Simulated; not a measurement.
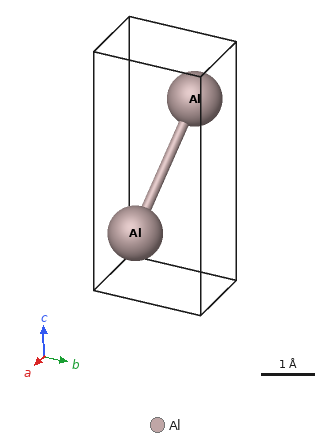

Fig. 1: The structure as given in the input (ball-and-stick view of the reduced cell, seen slightly off an axis). Near neighbours in the crystal (not all of them lie inside the picture): Al has 12 Al at 2.85 to 2.88 Å.

**Run report: Al, band-structure calculation**

System: Al (2 atoms in the cell).
Method: DFT PBE, scalar-relativistic, plane waves, PAW, no spin polarisation.

The structure was made by a generator, so it may or may not be a known phase.

## The program's output
```
scf.n_extra_bands = 6 over 3 filled bands (N_el = 6.0): the run solves 9 bands
Engine: dft, x86_64-unknown-linux-gnu
Pseudopotentials: kind: paw
Pseudopotential: Al, paw, valence charge 3, recommended cutoff 420 eV (normal), Al.paw
Functional definition: PBE
  parameter kappa = 0.804
  parameter beta = 0.06672455060314922
  exchange = pbe_x(kappa = kappa, mu = beta*pi^2/3)
  correlation = pbe_c(beta = beta)
Crystal: 2 atoms, lattice volume = 33.288 Å³
Basis set: ecut = 420 eV, 651 PW (Γ), exchange–correlation on 40×40×64 points (8 copies of the dense FFT grid, shifted against one another)
Bands: 9, of which v1, the nominal top of the filled ones, is band 3 counted from 1 (2 counted from 0)
Symmetry: 2 space group operations
Space group: P-1 (ITA 2), of the structure as read, at distance tolerance 3.2e-5 Å
k-points: 2908 of 5808
Non-local potential: Al, projectors of the file, l = 0: 2, l = 1: 2, l = 2: 1
PAW form: soft (Blöchl's): semilocal exchange-correlation on the pseudo side does not see the compensation charge
PAW one-centre angular grid: Al, 110 points (default); XC on 64 Gauss nodes
Initial density: superposition of atomic densities (neutral atoms: chi_scale 0, normalization atom), corrected by the library's trained network
Initial wavefunctions: pseudopotential atomic-orbital guess
Functional: x = pbe(κ = 0.804, μ = 0.2195149727645171), c = pbe(β = 0.06672455060314922)
SCF iter   1: F=—  HF=-1074.944104 eV  |F-HF|=—  |Δ(HF+E_count)|=         —  Δρ=1.81e-3  dr2=1.32e-3  ethr=1.77e-3  ⟨swp⟩=5.1  Hψ=187906  notcnv=0  defer=61
preconditioner: auto → none  [metal: Δε(μ)=0.001 eV  Ē_g=10.568 eV  σ=0.100 eV  W_gap=0.00  n_scr=2 (ndim 8)  ℏωp=15.8 eV  f_vac=0.000  D(μ)=0.76/eV (n_scr^D=2)  sad-step TF]
SCF iter   2: F=—  HF=-1074.943938 eV  |F-HF|=—  |Δ(HF+E_count)|=   1.67e-4  Δρ=1.11e-3  dr2=5.04e-4  ethr=2.20e-5  ⟨swp⟩=1.0  Hψ=49474  notcnv=0  defer=167
SCF iter   3: F=—  HF=-1074.943805 eV  |F-HF|=—  |Δ(HF+E_count)|=   1.33e-4  Δρ=3.86e-5  dr2=4.29e-7  ethr=8.40e-6  ⟨swp⟩=1.2  Hψ=23514  notcnv=0  defer=167
SCF iter   4: F=—  HF=-1074.943827 eV  |F-HF|=—  |Δ(HF+E_count)|=   2.28e-5  Δρ=1.09e-5  dr2=2.55e-8  ethr=7.14e-9  ⟨swp⟩=2.0  Hψ=31183  notcnv=0  defer=167
iter 5 did not close the SCF: its close was put off for the readings that it lacked (scf_convergence_deferred on its scf_iter line)
SCF iter   5: F=-1074.943827 eV  HF=-1074.943827 eV  |F-HF|=7.96e-11  |Δ(HF+E_count)|=   1.37e-8  Δρ=1.55e-6  dr2=7.17e-10  ethr=4.24e-10  ⟨swp⟩=1.8  Hψ=28908  notcnv=0  defer=167
SCF iter   6: F=-1074.943827 eV  HF=-1074.943827 eV  |F-HF|=3.93e-10  |Δ(HF+E_count)|=  1.51e-10  Δρ=5.84e-7  dr2=4.82e-10  ethr=1.19e-11  ⟨swp⟩=7.0  Hψ=133236  notcnv=0
SCF 1 converged in 6 iterations: F = -1074.943827 eV  dr2 = 4.82e-10
  greatest PAW one-centre occupation: 0.454 electrons in one spin orbital (limit 2), on the Al atom at site 1 (counted from 0), in its partial waves of l = 0
NSCF: frozen V_eff on 130 k-points
NSCF: frozen V_eff on 5468 k-points
SCF converged after 6 iterations
Free energy (F): -1074.943827 eV
Harris-Foulkes:  -1074.943827 eV  (|F-HF|=3.93e-10)
Internal energy: -1074.940015 eV  (E = F + TS)
E sigma→0 (E₀):  -1074.941921 eV
Entropy (-TS):   -0.003813 eV (-1.906 meV/atom)
Fermi energy:    7.842031 eV
--- Per-component energies (eV) ---
  E_band       = 20.784894
  E_kinetic    = 45.206588
  E_local      = 19.497212  (includes V_loc(G=0)·N_el)
  E_nonlocal   = 20.751060
  E_hartree    = 0.190469
  E_xc         = -79.354269
  E_vxc        = -57.757358  (∫ρ·V_xc dr)
  E_paw        = -934.636047  (= ΣΔE_a)
  E_vpaw       = -7.293540  (= ΣTr[D̂ρ^β])
  E_aug_tail   = -0.000004  (compensation charges beyond the density's cutoff)
  E_ewald      = -146.595024
  E_smearing   = -0.003813  (= −TS)
  E_closure    = 0.000000  (closes the sum)
  Σ components = -1074.943827   (vs F -1074.943827, Δ=0.00e0)
--- Forces (eV/Å), atoms counted from 1 ---
  atom   1  Al    -0.00001726    -0.00001963    -0.00000595
  atom   2  Al     0.00001726     0.00001963     0.00000595
  max |Σ_I F_I| component: 0.00e0 eV/Å
--- Stress (GPa, compression-positive) ---
       -0.005822      -0.003348      -0.000465
       -0.003348       0.004132      -0.002496
       -0.000465      -0.002496       0.002388
  P = ⅓ Tr σ = 0.0002 GPa (0.002 kbar)
--- Band table (eV; the first three rows and the last of 2908) ---
  k-point 0: bands = ["-3.2167", "3.2224", "3.2903", "18.5868", "18.5903", "18.9266", "18.9309", "19.6315", "21.5701"]
  k-point 1: bands = ["-3.1708", "2.2400", "4.3539", "18.6221", "18.6256", "18.8094", "18.9655", "18.9697", "21.9822"]
  k-point 2: bands = ["-3.0330", "1.3070", "5.5298", "17.3242", "18.7277", "18.7312", "19.0810", "19.0852", "22.0910"]
  k-point 2907: bands = ["3.9819", "3.9831", "4.6731", "4.6752", "15.0067", "15.0068", "15.3642", "15.3655", "16.3460"]
--- Löwdin populations: 2 sites ---
  site symbol       q [e]
     0     Al      2.9535
     1     Al      2.9535
  spilling = 0.015497 (of n_electrons = 6.000000)
--- Bader charges: 2 sites ---
  site symbol  charge [e]  shift [e]
     0     Al      0.0000     0.0000
     1     Al      0.0000     0.0000
  estimated error of the sums over rays = 4.7e-5 e
```

## File bader_charges.tsv
```
# site	symbol	x_ang	y_ang	z_ang	partial_charge_e	electrons	volume_ang3	relative_density_drop	shared_charge_e	partial_wave_shift_e
# quadrature_error_electrons = 4.7e-5
0	Al	0.7066	0.4308	1.1793	-0.00001	13.00001	16.64	-	-0.00001	0.00000
1	Al	3.5283	2.1441	3.5317	0.00001	12.99999	16.64	-	0.00001	0.00000
```

## File populations.tsv
```
# site	symbol	l	j	q
# orbitals = lowdin
# n_electrons = 6.000000
# spilling = 0.015497
0	Al	0_3S	-	0.947704
0	Al	1_3P	-	2.005803
1	Al	0_3S	-	0.947704
1	Al	1_3P	-	2.005803
```

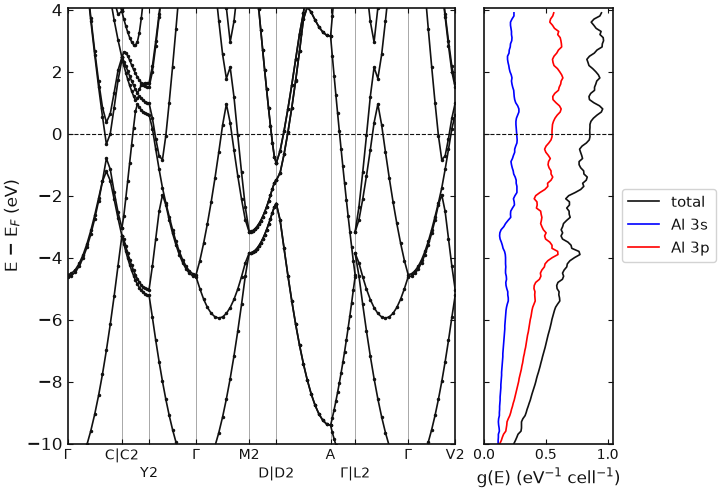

Fig. 2: Band structure along Γ–C|C2–Y2–Γ–M2–D|D2–A–Γ|L2–Γ–V2 and density of states (projected on Löwdin-orthogonalised atomic shells), with energies from the Fermi level. Bands cross the Fermi level: a metal at this level of theory.

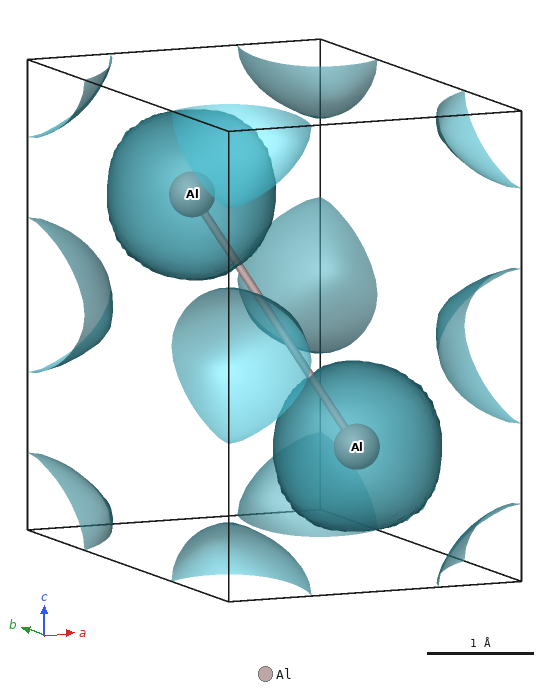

Fig. 3: Isosurface of the electron localisation function at 0.45 (cyan), seen at an oblique angle. Core shells and regions of very low density are left out. Sticks mark near contacts. The outline is the cell set on symmetry axes. Values along some short contacts: Al–Al (2.85 Å): the ELF peaks at about 0.65 between the atoms. The fields are those of the smooth PAW valence density.

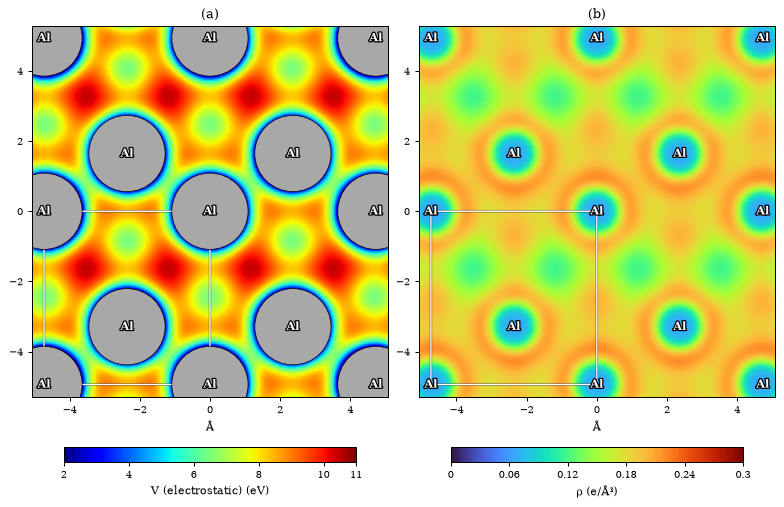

Fig. 4: (a) electrostatic potential energy of an electron; (b) valence pseudo-density on the (110) plane of the conventional cell. Grey discs, where drawn, cover atomic cores. The section cuts through Al sites. Away from the nuclei the density in this plane falls to 0.12 e/Å³ at its lowest. Outside the cores the potential energy rises away from the atoms and is highest about 2.0 Å from the nearest atoms; outside the discs it spans about 8 eV, and its zero is arbitrary.

This output came from the following input.

## The input
```yaml
crystal:
  lattice:
    - [2.8505100699, 0.0577879256, -0.0055392701]
    - [1.3753969126, 2.4971721346, -0.0126301549]
    - [0.008994805, 0.0199961712, 4.729142873]
  atoms:
    - { symbol: Al, position: [0.166667884, 0.1666677719, 0.249999643] }
    - { symbol: Al, position: [0.833332116, 0.8333322281, 0.750000357] }
basis:
  ecutwfc: 420
kpoints:
  mp_grid: { grid: [22, 22, 12] }
  band_path:
    path:
      - [[0.0, 0.0, 0.0], [0.66671051, 0.33335525, 4.914e-05]]
      - [[0.33324271, -0.33337864, 2.456e-05], [-4.678e-05, -0.50002339, 0.0], [0.0, 0.0, 0.0], [-4.678e-05, -0.50002339, -0.5], [0.33327664, -0.33336168, -0.49997543]]
      - [[0.66667658, 0.33333829, -0.49995086], [0.0, 0.0, -0.5], [0.0, 0.0, 0.0]]
      - [[0.49997661, -1.17e-05, -0.49996315], [0.0, 0.0, 0.0], [0.49997661, -1.17e-05, 3.685e-05]]
    npoints: 14
hamiltonian:
  xc: pbe
scf:
  occupations: { method: gaussian, width: 0.1 }
  n_extra_bands: 6
output:
  forces: true
  stress: true
  eigenvalues: true
  populations: true
  dos: { projected: true, de: 0.02, nscf_kmesh: { grid: [27, 27, 15] } }
  bader: true
  write_density: true
  write_potential: true
  elf: true
  volumetric_format: npy
```

Run as:
```bash
dft run input.yaml --threads 1 --pin off --max-ram 3072MiB --backend cpu --events-out ev --progress --plain --runs-dir out
```

## Key numbers

| quantity | value |
| --- | --- |
| outcome | converged |
| space group (tolerance 0.01 Å) | P6₃/mmc (194) |
| electrons treated | 6 |
| free energy | −1074.9438 eV |
| Fermi energy | 7.842 eV |
| gap on the k-point mesh | none (metallic) |
| pressure | 0.00 GPa |
| largest force (length of the vector) | under 0.001 eV/Å |
| hardware | 1 thread of Intel Xeon (Granite Rapids), 128 GiB of memory available, shared host |
| wall time | 56 s |
| peak memory | 1.5 GiB |
